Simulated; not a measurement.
## Density-of-states calculation, with input and output: Ge₈S₇

Ge₈S₇ (15 atoms in the cell), computed with DFT PBEsol, scalar-relativistic, plane waves, PAW, no spin polarisation.

The structure was built on a prototype by a generator; it need not be a known phase. It belongs to a series of runs on one base structure; here: 1 of 8 S atoms taken out at random, relaxed. Figures and captions count atoms from 1; the log counts them from 0 in places.

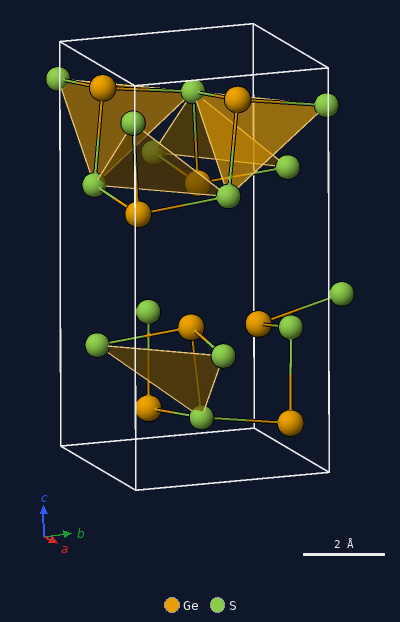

Figure 1. The input geometry (polyhedral view of the cell of the calculation, set on other vectors, seen slightly off an axis; polyhedra are completed across the faces of the cell).

The input:
```yaml
crystal:
  lattice:
    - [-0.060917, -3.583806, -4.181017]
    - [-0.01819, -3.554914, 4.155165]
    - [-10.307893, -0.111104, -0.05221]
  atoms:
    - { symbol: Ge, position: [0.2833975418, 0.4404634365, 0.870980635] }
    - { symbol: Ge, position: [0.8216147537, 0.9472649591, 0.8761285466] }
    - { symbol: Ge, position: [0.8822573616, 0.3652760793, 0.6971732551] }
    - { symbol: Ge, position: [0.3142836192, 0.9328298674, 0.6184162911] }
    - { symbol: Ge, position: [0.180307504, 0.5753422129, 0.3720715829] }
    - { symbol: Ge, position: [0.6815905824, 0.078084661, 0.37185604] }
    - { symbol: Ge, position: [0.6918414879, 0.5845473585, 0.1100164901] }
    - { symbol: Ge, position: [0.1905952529, 0.0793304166, 0.114341941] }
    - { symbol: S, position: [0.1334284902, 0.6309596311, 0.1386351451] }
    - { symbol: S, position: [0.6354213698, 0.1375769361, 0.1364832194] }
    - { symbol: S, position: [0.6244261991, 0.6344167008, 0.341242826] }
    - { symbol: S, position: [0.1280822258, 0.1265894236, 0.3464895658] }
    - { symbol: S, position: [0.3064772763, 0.3833724911, 0.6397674183] }
    - { symbol: S, position: [0.8790074862, 0.805206284, 0.6572403135] }
    - { symbol: S, position: [0.3813695966, 0.8964406028, 0.8483344588] }
basis:
  ecutwfc: 420
kpoints:
  mp_grid: { grid: [6, 6, 4] }
hamiltonian:
  xc: pbesol
scf:
  occupations: { method: gaussian, width: 0.02 }
  n_extra_bands: 8
output:
  forces: true
  stress: true
  eigenvalues: true
  populations: true
  dos:
    method: { smearing: { sigma: 0.1, scheme: gaussian } }
    projected: true
    de: 0.02
  write_density: true
  write_potential: true
  elf: true
  volumetric_format: npy
```

Run on 4 threads of Intel Xeon (Granite Rapids), 176 GiB of memory available, shared host.

Launched with:
```bash
dft run input.yaml --threads 4 --pin off --max-ram 9216MiB --backend cpu --events-out ev --progress --plain --runs-dir out
```

Output:
```
scf.n_extra_bands = 8 over 77 filled bands (N_el = 154.0): the run solves 85 bands
Engine: dft, x86_64-unknown-linux-gnu
Pseudopotentials: kind: paw
Pseudopotential: Ge, paw, valence charge 14, recommended cutoff 420 eV (normal), Ge.paw
Pseudopotential: S, paw, valence charge 6, recommended cutoff 420 eV (normal), S.paw
Functional definition: PBEsol
  exchange = pbesol_x
  correlation = pbesol_c
Crystal: 15 atoms, lattice volume = 306.661 Å³
Basis set: ecut = 420 eV, 5985 PW (Γ), exchange–correlation on 80×80×144 points (8 copies of the dense FFT grid, shifted against one another)
Bands: 85, of which v1, the nominal top of the filled ones, is band 77 counted from 1 (76 counted from 0)
Symmetry: 1 space group operations
Space group: P1 (ITA 1), of the structure as read, at distance tolerance 6.7e-5 Å
k-points: 76 of 144 (time reversal used)
Non-local potential: Ge, projectors of the file, l = 0: 2, l = 1: 2, l = 2: 3, l = 3: 1
Non-local potential: S, projectors of the file, l = 0: 2, l = 1: 2, l = 2: 2
PAW form: soft (Blöchl's): semilocal exchange-correlation on the pseudo side does not see the compensation charge
PAW frozen core: Ge, regenerated for the run's functional, and the local potential with it (the file was generated under x = pbe(κ = 0.804, μ = 0.2195149727645171), c = pbe(β = 0.06672455060314922))
PAW frozen core: S, regenerated for the run's functional, and the local potential with it (the file was generated under x = pbe(κ = 0.804, μ = 0.2195149727645171), c = pbe(β = 0.06672455060314922))
PAW one-centre angular grid: Ge, 590 points (default); XC on 64 Gauss nodes
PAW one-centre angular grid: S, 110 points (default); XC on 64 Gauss nodes
Initial density: superposition of atomic densities (neutral atoms: chi_scale 0, normalization atom), corrected by the library's trained network
Initial wavefunctions: pseudopotential atomic-orbital guess
Functional: x = pbesol(κ = 0.804, μ = 0.12345679012345678), c = pbesol(β = 0.046)
SCF iter   1: F=—  HF=-40225.262907 eV  |F-HF|=—  |Δ(HF+E_count)|=         —  Δρ=5.58e-3  dr2=1.74e-1  ethr=1.77e-3  ⟨swp⟩=6.4  Hψ=25323  notcnv=0  defer=5
preconditioner: auto → Resta (q_TF=auto, 2.432 Å⁻¹)  ε∞=3.2  [insulator: Δε(μ)=0.495 eV  Ē_g=17.668 eV  σ=0.020 eV  W_gap=1.00  n_scr=74 (ndim 8)  ℏωp=26.3 eV  f_vac=0.003  D(μ)=0.00/eV (n_scr^D=0)  ε∞_Penn≈3.2]
SCF iter   2: F=—  HF=-40225.214951 eV  |F-HF|=—  |Δ(HF+E_count)|=   4.80e-2  Δρ=2.02e-3  dr2=1.47e-2  ethr=1.13e-4  ⟨swp⟩=2.1  Hψ=9654  notcnv=0  defer=193
SCF iter   3: F=—  HF=-40225.212323 eV  |F-HF|=—  |Δ(HF+E_count)|=   2.63e-3  Δρ=7.58e-4  dr2=1.81e-3  ethr=9.55e-6  ⟨swp⟩=2.0  Hψ=12519  notcnv=0  defer=193
SCF iter   4: F=—  HF=-40225.212158 eV  |F-HF|=—  |Δ(HF+E_count)|=   1.65e-4  Δρ=3.00e-4  dr2=3.05e-4  ethr=1.18e-6  ⟨swp⟩=2.0  Hψ=12119  notcnv=0  defer=193
SCF iter   5: F=—  HF=-40225.212145 eV  |F-HF|=—  |Δ(HF+E_count)|=   1.28e-5  Δρ=6.62e-5  dr2=1.65e-5  ethr=1.98e-7  ⟨swp⟩=2.0  Hψ=12119  notcnv=0  defer=193
SCF iter   6: F=—  HF=-40225.212201 eV  |F-HF|=—  |Δ(HF+E_count)|=   5.60e-5  Δρ=2.71e-5  dr2=1.19e-5  ethr=1.07e-8  ⟨swp⟩=2.0  Hψ=8376  notcnv=0  defer=193
SCF iter   7: F=—  HF=-40225.212201 eV  |F-HF|=—  |Δ(HF+E_count)|=   7.20e-7  Δρ=1.20e-5  dr2=8.91e-7  ethr=7.73e-9  ⟨swp⟩=2.0  Hψ=7712  notcnv=0  defer=193
SCF iter   8: F=-40225.212201 eV  HF=-40225.212201 eV  |F-HF|=9.60e-10  |Δ(HF+E_count)|=   2.04e-7  Δρ=3.65e-6  dr2=5.24e-8  ethr=6.49e-11  ⟨swp⟩=11.0  Hψ=46054  notcnv=0
SCF 1 converged in 8 iterations: F = -40225.212201 eV  dr2 = 5.24e-8
  greatest PAW one-centre occupation: 0.999 electrons in one spin orbital (limit 2), on the Ge atom at site 4 (counted from 0), in its partial waves of l = 2
```

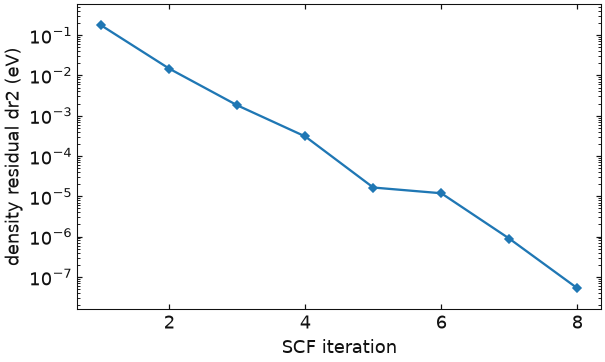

Figure 2. Convergence of the self-consistent field: density residual dr2 against the SCF iteration. The residual falls at every step.

```
SCF converged after 8 iterations
Free energy (F): -40225.212201 eV
Harris-Foulkes:  -40225.212201 eV  (|F-HF|=9.60e-10)
Internal energy: -40225.212201 eV  (E = F + TS)
E sigma→0 (E₀):  -40225.212201 eV
Fermi energy:    8.185389 eV
--- Per-component energies (eV) ---
  E_band       = -1193.826991
  E_kinetic    = 1623.889629
  E_local      = -20469.267422  (includes V_loc(G=0)·N_el)
  E_nonlocal   = 3530.924724
  E_hartree    = 8859.660344
  E_xc         = -1270.733338
  E_vxc        = -1125.559817  (∫ρ·V_xc dr)
  E_paw        = -19885.481972  (= ΣΔE_a)
  E_vpaw       = -2473.129266  (= ΣTr[D̂ρ^β])
  E_aug_tail   = 0.002464  (compensation charges beyond the density's cutoff)
  E_ewald      = -12621.983765
  E_core_change = 7.777135  (= ΣΔE_core)
  E_smearing   = -0.000000  (= −TS)
  E_closure    = 0.000000  (closes the sum)
  Σ components = -40225.212201   (vs F -40225.212201, Δ=0.00e0)
--- Forces (eV/Å), atoms counted from 1 ---
  atom   1  Ge    -0.03390840     0.00553272     0.01098144
  atom   2  Ge    -0.00905916     0.01441846    -0.00945185
  atom   3  Ge     0.02355463     0.04781081     0.02715721
  atom   4  Ge     0.06086582    -0.07032668     0.01928368
  atom   5  Ge    -0.04504185    -0.01981855    -0.00327408
  atom   6  Ge    -0.04599617     0.02191736     0.00502318
  atom   7  Ge     0.02639180     0.00657069     0.00169993
  atom   8  Ge     0.02955049    -0.01799265    -0.00939035
  atom   9  S      0.05322503    -0.00205906    -0.01077456
  atom  10  S      0.03336455    -0.00207398     0.00335656
  atom  11  S     -0.02349088     0.00325933     0.00275629
  atom  12  S     -0.02641254    -0.01864117    -0.02063987
  atom  13  S      0.00139158    -0.01235321    -0.06765866
  atom  14  S     -0.02407320     0.02718762     0.05041964
  atom  15  S     -0.02035154     0.01657858     0.00051642
  max |Σ_I F_I| component: 1.03e-5 eV/Å
--- Stress (GPa, compression-positive) ---
       -0.143249      -0.068481       0.011890
       -0.068481       0.097273       0.043425
        0.011890       0.043425       0.081500
  P = ⅓ Tr σ = 0.0118 GPa (0.118 kbar)
--- Band table (eV; the first three rows and the last of 76) ---
  k-point 0: bands = ["-16.8059", "-16.7969", "-16.7960", "-16.7950", "-16.7806", "-16.7669", "-16.7619", "-16.7602", "-16.7537", "-16.7517", "-16.7448", "-16.7319", "-16.7285", "-16.7254", "-16.7237", "-16.7199", "-16.7169", "-16.7158", "-16.6981", "-16.6947", "-16.6913", "-16.6900", "-16.6851", "-16.6806", "-16.6797", "-16.6650", "-16.6616", "-16.6594", "-16.6516", "-16.6343", "-16.5621", "-16.5397", "-16.5280", "-16.5096", "-16.5092", "-16.4884", "-16.4840", "-16.4654", "-16.4351", "-16.4292", "-7.1411", "-6.6728", "-5.4538", "-4.9961", "-4.9473", "-4.9157", "-4.7911", "-1.0428", "-0.3816", "-0.3435", "0.0225", "0.1013", "1.0880", "1.2345", "1.8177", "2.1542", "2.3081", "2.5500", "2.7075", "2.8246", "3.3726", "3.4692", "3.5623", "3.8273", "4.0297", "4.2218", "4.3737", "4.8318", "5.2742", "5.4748", "5.6668", "5.8051", "6.2636", "6.4729", "6.5300", "7.1706", "7.8908", "8.6827", "9.2613", "9.5172", "10.3043", "10.8034", "11.0008", "11.1023", "11.3176"]
  k-point 1: bands = ["-16.8059", "-16.7969", "-16.7960", "-16.7950", "-16.7806", "-16.7669", "-16.7619", "-16.7602", "-16.7537", "-16.7517", "-16.7448", "-16.7319", "-16.7285", "-16.7255", "-16.7237", "-16.7199", "-16.7168", "-16.7158", "-16.6981", "-16.6947", "-16.6913", "-16.6900", "-16.6851", "-16.6805", "-16.6798", "-16.6650", "-16.6616", "-16.6594", "-16.6516", "-16.6343", "-16.5621", "-16.5397", "-16.5280", "-16.5096", "-16.5092", "-16.4884", "-16.4840", "-16.4654", "-16.4351", "-16.4292", "-7.1088", "-6.7384", "-5.3499", "-4.9978", "-4.9685", "-4.9151", "-4.8385", "-1.0369", "-0.3845", "-0.3426", "-0.0443", "0.0736", "1.0445", "1.2122", "2.0491", "2.2742", "2.4211", "2.6084", "2.7284", "2.8690", "3.2125", "3.3062", "3.4737", "3.7797", "4.0095", "4.1198", "4.3823", "4.7497", "5.3836", "5.5571", "5.7693", "5.8817", "6.0550", "6.2998", "6.6407", "7.0833", "7.8914", "9.0874", "9.5004", "9.7216", "10.3504", "10.5237", "10.8130", "10.9455", "11.2300"]
  k-point 2: bands = ["-16.8059", "-16.7969", "-16.7960", "-16.7950", "-16.7806", "-16.7669", "-16.7619", "-16.7602", "-16.7537", "-16.7518", "-16.7448", "-16.7319", "-16.7284", "-16.7255", "-16.7237", "-16.7199", "-16.7168", "-16.7159", "-16.6980", "-16.6947", "-16.6913", "-16.6899", "-16.6852", "-16.6803", "-16.6799", "-16.6649", "-16.6617", "-16.6594", "-16.6516", "-16.6343", "-16.5621", "-16.5397", "-16.5280", "-16.5096", "-16.5092", "-16.4884", "-16.4840", "-16.4654", "-16.4351", "-16.4292", "-7.0636", "-6.8137", "-5.1832", "-5.0769", "-4.9829", "-4.9154", "-4.8804", "-1.0306", "-0.3883", "-0.3411", "-0.1090", "0.0504", "1.0091", "1.2015", "2.3948", "2.4440", "2.5365", "2.5562", "2.7518", "2.8070", "3.0547", "3.2855", "3.3362", "3.7276", "3.7705", "4.3085", "4.3866", "4.6850", "5.2159", "5.5087", "5.9046", "5.9478", "6.0330", "6.2454", "6.7598", "7.0182", "7.9390", "9.2229", "9.7084", "10.1145", "10.3470", "10.4875", "10.6136", "10.8669", "10.8779"]
  k-point 75: bands = ["-16.8044", "-16.7967", "-16.7954", "-16.7950", "-16.7800", "-16.7668", "-16.7606", "-16.7595", "-16.7538", "-16.7515", "-16.7446", "-16.7320", "-16.7258", "-16.7249", "-16.7233", "-16.7198", "-16.7174", "-16.7166", "-16.6980", "-16.6941", "-16.6906", "-16.6881", "-16.6873", "-16.6806", "-16.6798", "-16.6642", "-16.6629", "-16.6596", "-16.6519", "-16.6345", "-16.5608", "-16.5400", "-16.5296", "-16.5091", "-16.5074", "-16.4892", "-16.4834", "-16.4656", "-16.4349", "-16.4292", "-5.9607", "-5.9362", "-5.6533", "-5.5933", "-5.4429", "-5.3106", "-5.2504", "-1.4501", "-1.0230", "-0.9237", "-0.8636", "-0.6974", "-0.3926", "-0.1648", "0.2611", "3.6685", "4.1306", "4.2652", "4.2940", "4.4799", "4.6085", "4.6968", "4.9855", "5.1173", "5.1848", "5.3552", "5.4435", "5.4897", "5.5861", "5.9539", "6.0529", "6.3197", "6.4908", "6.7677", "7.3021", "7.4343", "7.9199", "8.8173", "9.0400", "9.3458", "9.4281", "9.6591", "9.7674", "9.8468", "9.8608"]
--- Löwdin populations: 15 sites ---
  site symbol       q [e]
     0     Ge     13.8918
     1     Ge     13.8071
     2     Ge     13.9369
     3     Ge     13.7663
     4     Ge     13.7913
     5     Ge     13.7813
     6     Ge     13.7880
     7     Ge     13.7873
     8      S      6.1263
     9      S      6.1287
    10      S      6.1234
    11      S      6.1324
    12      S      6.0972
    13      S      6.1074
    14      S      6.1209
  spilling = 0.003986 (of n_electrons = 154.000000)
```

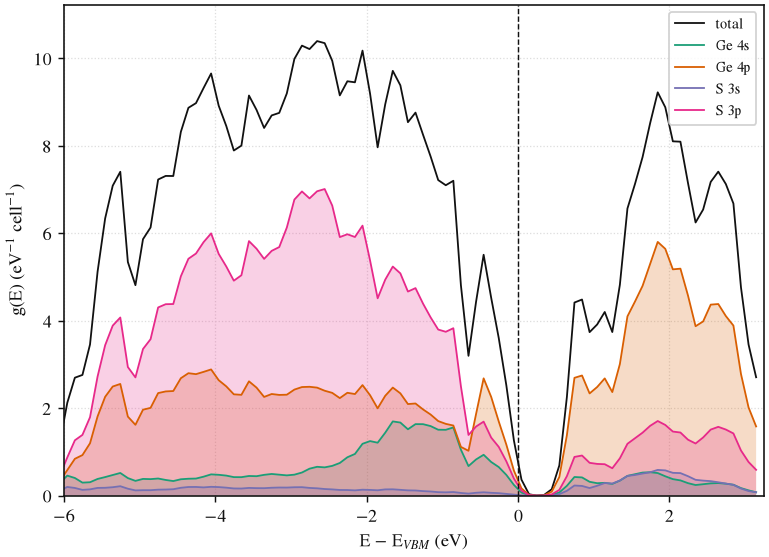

Figure 3. Density of states (projected on Löwdin-orthogonalised atomic shells), with energies from the valence-band top. There is a gap of 0.49 eV on the k-point mesh.

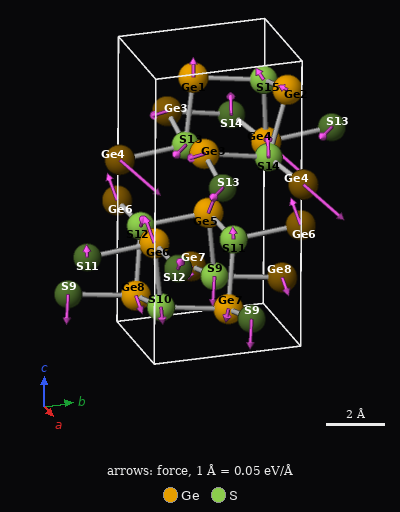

Figure 4. Forces on the atoms as pink arrows (ball-and-stick view of the cell of the calculation, seen slightly off an axis; neighbours outside the cell are drawn fainter; atoms are numbered from 1 in the order of the input). The largest act on Ge4 (0.09 eV/Å); S13 (0.07 eV/Å); S14 (0.06 eV/Å); Ge3 (0.06 eV/Å), among others. The geometry is not a stationary point of this energy.

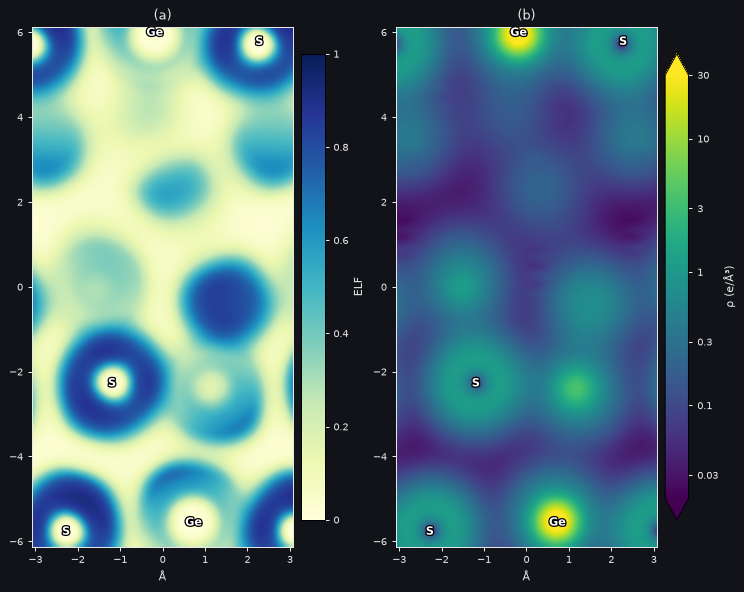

Figure 5. (a) ELF; (b) valence pseudo-density on the (011̄) plane of the conventional cell. The section cuts through Ge and S sites. Ge–S (2.48 Å): ρ at the midpoint is about 0.44 e/Å³; the ELF is about 0.65 at the midpoint. Away from the nuclei the density in this plane falls to 0.03 e/Å³ at its lowest. The plotted fields are those of the smooth pseudo-waves, so they aren't physical inside the PAW spheres.

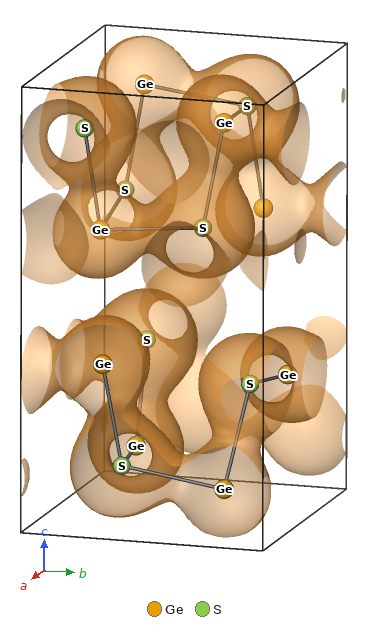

Figure 6. Isosurface of the valence pseudo-density at 0.3 e/Å³ (orange), seen slightly off an axis. Sticks mark near contacts. The outline is the cell set on symmetry axes. At this value the density is joined into sheets; it holds about 80 % of the electrons treated as valence (semicore included). On the grid the lowest density along these lines, outside the cores, is 0.5 e/Å³ (Ge–S, 2.38 Å), 0.47 e/Å³ (Ge–S, 2.43 Å) and 0.43 e/Å³ (Ge–S, 2.47 Å).

Summary:

```csv
quantity,value
outcome,converged
space group (tolerance 0.01 Å),P1 (1)
electrons treated,154
free energy,−40225.2122 eV
Fermi energy,8.185 eV
gap on the k-point mesh,0.49 eV
pressure,0.01 GPa
largest force (length of the vector),0.095 eV/Å
wall time,38 s (CPU time 2.4 min)
peak memory,1.7 GiB
```
